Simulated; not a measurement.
Consider Co.

The calculation's input:

```
crystal:
  lattice:
    - [0.0, 2.4832771609, 2.4832771609]
    - [2.4832771609, 0.0, 2.4832771609]
    - [2.4832771609, 2.4832771609, 0.0]
  atoms:
    - { symbol: Co, position: [0.125, 0.125, 0.125], spin: 1.917 }
    - { symbol: Co, position: [0.875, 0.875, 0.875], spin: 1.917 }
hamiltonian:
  xc: r2scan
  pseudopotentials:
    kind: paw
    paw:
      Co: "pseudopotentials/Co.paw"
basis:
  ecutwfc: 500
  fft_grid_basis: typed
kpoints:
  mp_grid: { grid: [12, 12, 12], shift: [0, 0, 0] }
magnetization:
  spin_polarized: true
scf:
  occupations: { method: fermi_dirac, width: 0.05 }
  lower_state_search: "off"
output:
  stress: true
  write_density: true
  write_potential: true
  elf: true
  volumetric_format: npy
```

Run with:

```sh
dft run input.yaml --threads 1 --pin off --max-ram 3584MiB --backend cpu --events-out ev --progress --plain --runs-dir out
```

Below, planes, directions and counts refer to the conventional cell (a = 4.97 Å, b = 4.97 Å, c = 4.97 Å, α = 90.00°, β = 90.00°, γ = 90.00°).

Space group Fd-3m; set up as Co, diamond; a generated structure, not necessarily the stable one; changed on purpose from its base cell (volume × 0.96); computed pressure about 5 GPa in this cell; spin-polarised.

Theory: DFT, r2SCAN, plane waves (500 eV) with PAW, scalar-relativistic.

Predict the valence pseudo-density, electron localisation function and spin density between the atoms.

Answer. Co–Co (2.15 Å): ρ at the midpoint is about 0.66 e/Å³; the ELF is about 0.30 at the midpoint.
The largest spin moments sit on Co: +1.9 μB (×8) in one cell of 8 atoms: parallel main moments (a ferromagnetic arrangement) in this solution. The cell of the calculation (2 atoms) carries 3.6 μB of net spin moment.

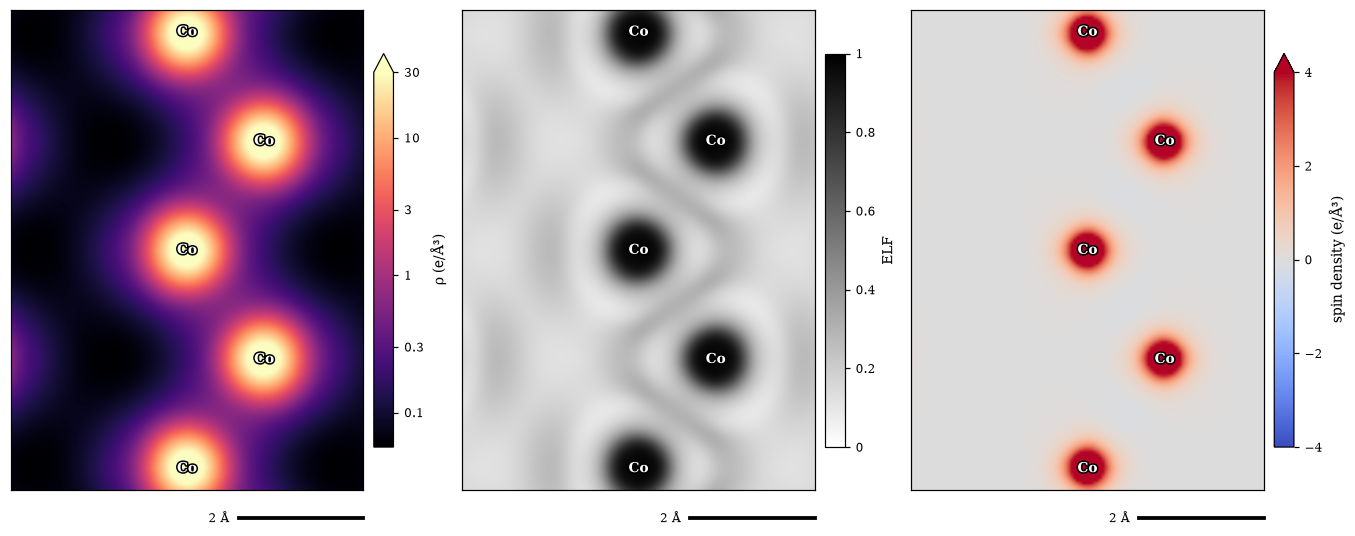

Computed valence pseudo-density, electron localisation function and spin density on the (011) plane of the conventional cell, in this order. 

Core electrons are frozen (PAW), and the valence fields are smoothed inside the atomic spheres.

The r2SCAN equation of state behind this (2 atoms in its input) took 44 s of wall time on one thread of Intel Xeon Platinum 8259CL (Skylake/Cascade Lake). The host was shared, so the time is rough. The program was a development build.
